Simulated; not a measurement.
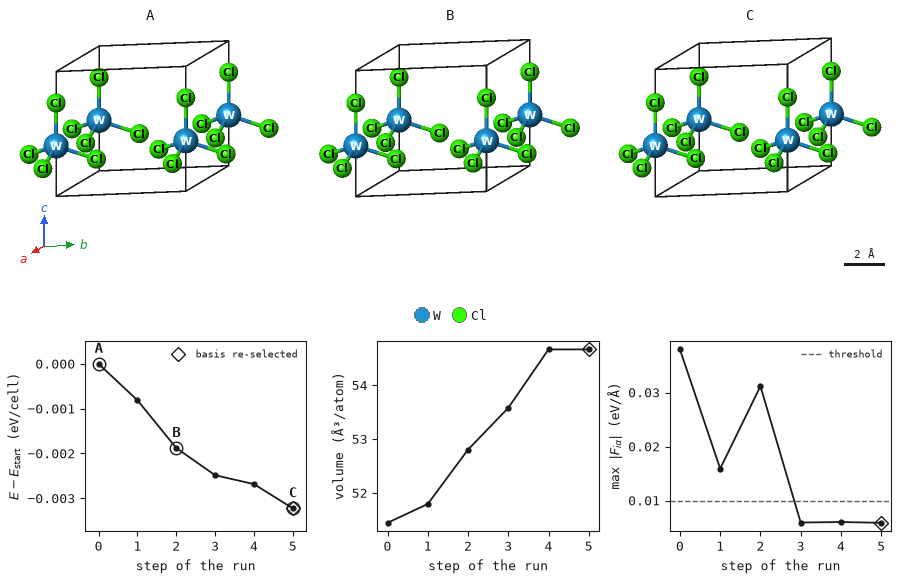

Frames of a relaxation of solid WCl4 (a generated structure, set up in P31m), marked on the history of the run. The picture is a ball-and-stick view of the cell of the calculation, seen slightly off an axis.

The calculation used an electronic-structure code, DFT PBE, scalar-relativistic, plane waves, PAW. (plane-wave cutoff 420 eV; k-point mesh 6 × 6 × 6; occupations gaussian; smearing width 0.1 eV; no spin polarisation; cell and atoms relaxed; force threshold 0.01 eV/Å; at most 80 steps)

**Describe the path.**

The largest move relative to the cell is that of a Cl atom, 0.056 Å along −c. Largest moves by element: Cl 0.056 Å, W 0.009 Å. Cell: a = b 6.750 → 6.885 Å (+2.0 %), c 6.519 → 6.658 Å (+2.1 %). Volume +6.3 %. The space group stays P31m (No. 157). The energy falls by 3.2 meV per cell of the calculation in 4 accepted moves (5 points after the start). The largest force component goes from 0.038 to 0.0059 eV/Å. Pressure: 0.11 GPa at the start and 0.01 GPa at the end. At 1 point the geometry stayed and the basis and grid were re-selected for the new cell (energy shift of 0.5 meV per cell of the calculation at most each time). The run took 100 s on 1 thread of Intel(R) Xeon(R) 6975P-C (Granite Rapids), on a shared host, peak memory 0.57 GiB. Energy changes below include the shifts from bases selected anew. From step 0 to 2: a Cl atom moves most (0.03 Å), volume +2.6 %, energy −1.9 meV per cell of the calculation. From step 2 to 5: Cl atoms move most (0.03 Å), volume +3.5 %, energy −1.3 meV per cell of the calculation.

```csv
step,"E − E(0), meV/atom","largest force component, eV/Å","pressure, GPa","volume, Å³/atom",note
0,0.00,0.0380,0.11,51.447,
1,-0.16,0.0159,0.04,51.795,
2,-0.38,0.0312,-0.01,52.805,
3,-0.50,0.0059,0.03,53.580,
4,-0.54,0.0060,0.01,54.665,
5,-0.64,0.0059,0.01,54.665,"same geometry, new basis"
```
